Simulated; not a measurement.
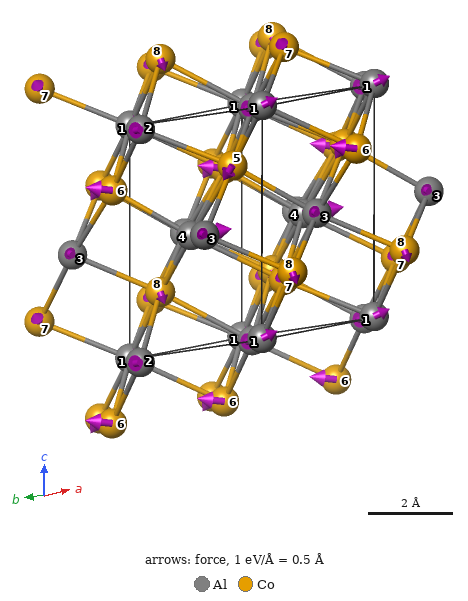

Starting geometry of a crystal of AlCo (built on the rock salt_225 type) (coarse preliminary run) with the computed forces as purple arrows. A ball-and-stick model of the cell of the calculation, seen from a free direction.

Theory: DFT PBE, scalar-relativistic, plane waves, PAW.

Input file:
```yaml
crystal:
  lattice:
    - [0.0237408399, 2.4009328129, 2.3482572802]
    - [4.6376356127, 2.4585219414, -2.3583647289]
    - [-4.6620971991, 2.4355018481, -2.4303079951]
  atoms:
    - { symbol: Al, position: [-0.0068446699, -0.0074710703, 0.0053806203] }
    - { symbol: Al, position: [0.4958996425, 0.4927793071, 0.9912879601] }
    - { symbol: Al, position: [0.4946347197, 0.0045333807, 0.4966080106] }
    - { symbol: Al, position: [-0.0309408306, 0.5101821211, 0.4934990058] }
    - { symbol: Co, position: [0.008049438, 0.230244949, 0.7655369103] }
    - { symbol: Co, position: [0.5476266852, 0.7488170243, 0.7467204242] }
    - { symbol: Co, position: [0.4947210704, 0.2543697215, 0.2311130926] }
    - { symbol: Co, position: [-0.0031460553, 0.7665445666, 0.2698539761] }
basis:
  ecutwfc: 420
kpoints:
  mp_grid: { grid: [8, 4, 4] }
hamiltonian:
  xc: pbe
scf:
  occupations: { method: gaussian, width: 0.1 }
output:
  forces: true
  stress: true
  eigenvalues: true
relax:
  adjacent_minimum: "off"
  f_tol: 0.015
  max_steps: 120
  cell: { stress_tol: 0.15 }
```

Launched with:
```bash
dft run input.yaml --threads 1 --pin off --max-ram 2560MiB --backend cpu --events-out ev --progress --plain --runs-dir out
```

What follows when this structure is relaxed?

It isn't relaxed: the largest force vector, on Al4, is 2.11 eV/Å. The final displacements follow the starting forces only in part (cosine between the two patterns 0.60). After 15 accepted moves (18 points after the start) the energy has fallen by 889 meV per atom. The largest force component goes from 1.6 to under 0.0001 eV/Å. Pressure: 5.49 GPa at the start and 0.00 GPa at the end. At 3 points the geometry stayed and the basis and grid were re-selected for the new cell (energy shift of 51.1 meV per atom at most each time). The atom that moves furthest relative to the cell is Co5 (0.16 Å along [−1 3 −2]). Largest moves by element: Co 0.16 Å, Al 0.08 Å. The drawn cell changes as follows: a 3.358 → 2.852 Å (−15.1 %), b 5.754 → 6.378 Å (+10.8 %), c 5.794 → 6.378 Å (+10.1 %), α 107.3° → 101.5°, β 89.9° → 116.6°, γ 88.6° → 63.4°; the volume changes by −13.2 %. Among the contacts that change: Al4–Co5 4.302 → 2.470 Å, Al3–Co6 4.219 → 2.470 Å, Al3–Co7 4.099 → 2.470 Å, Al1–Co8 4.048 → 2.470 Å. New near contacts form: Al1–Co5 (3.96 → 2.47 Å), Al1–Co8 (4.05 → 2.47 Å), Al2–Co6 (3.92 → 2.47 Å), Al2–Co7 (4.00 → 2.47 Å). Bond angles that change, for instance: Co5–Al3–Co6 82.8° → 109.5°, Al2–Co5–Al4 84.3° → 109.5°, Co5–Al3–Co7 95.3° → 70.5°. The space group (tolerance 0.01 Å) goes from P1 (No. 1) to Pm-3m (No. 221).

Timing: the PBE cell relaxation behind this (8 atoms in its input) took 13 min of wall time on one thread of Intel Xeon Platinum 8259CL (Skylake/Cascade Lake), with a peak memory of 0.6 GiB. The host was shared, so the time is rough. The program was a development build.
